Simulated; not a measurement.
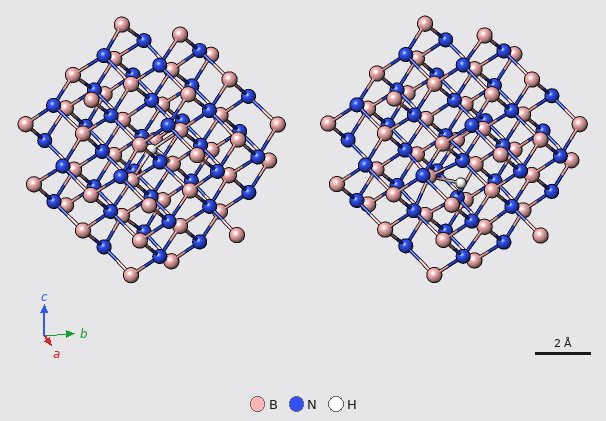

Two geometries of a defect cell of composition B32N32H (cell charge +1), drawn at one scale. One is the start of a relaxation, the other its converged end. A ball-and-stick model of the atoms within 5.0 Å of the atom that moves most (axes of the cell of the calculation (origin shifted)), seen slightly off an axis.

Level of theory: DFT, PBEsol, PAW, plane waves. (plane-wave cutoff 420 eV; k-point mesh 1 × 1 × 1; mesh shifted by (0.25, 0.25, 0.25); no spin polarisation; atoms relaxed in a fixed cell; force threshold 0.03 eV/Å; at most 80 steps)

Question: Which geometry has the lower energy?

Answer: The right one is the relaxed one. The atom that moves furthest is the H atom (1.28 Å roughly along [1 0 −2]). Largest moves by element: H 1.28 Å, B 0.34 Å, N 0.19 Å. The cell stays as it was. Some distances before and after: B–H 1.586 → 2.773 Å, H–N 1.785 → 1.042 Å, B–H 1.569 → 2.219 Å, B–N 1.548 → 2.065 Å. New near contacts form, among them: H–N (1.79 → 1.04 Å). Near contacts open, among them: B–N (1.55 → 2.06 Å). Bond angles that change, for instance: N–B–N 107.5° → 121.1°, B–N–B 110.3° → 98.6°, N–B–N 109.5° → 116.4°. After 17 geometry steps the energy has fallen by 2.958 eV per cell of the calculation. The largest force component goes from 2.6 to 0.018 eV/Å. Cost: 9.1 s on 1 × NVIDIA GB200 with 8 threads of Arm Neoverse-V2, peak memory 1.6 GiB.

Limits of the set-up: the periodic images lie only 7.2 Å apart, so the values are limited by the cell's size; the cell is charged, on a uniform background, and energies carry no finite-size correction.
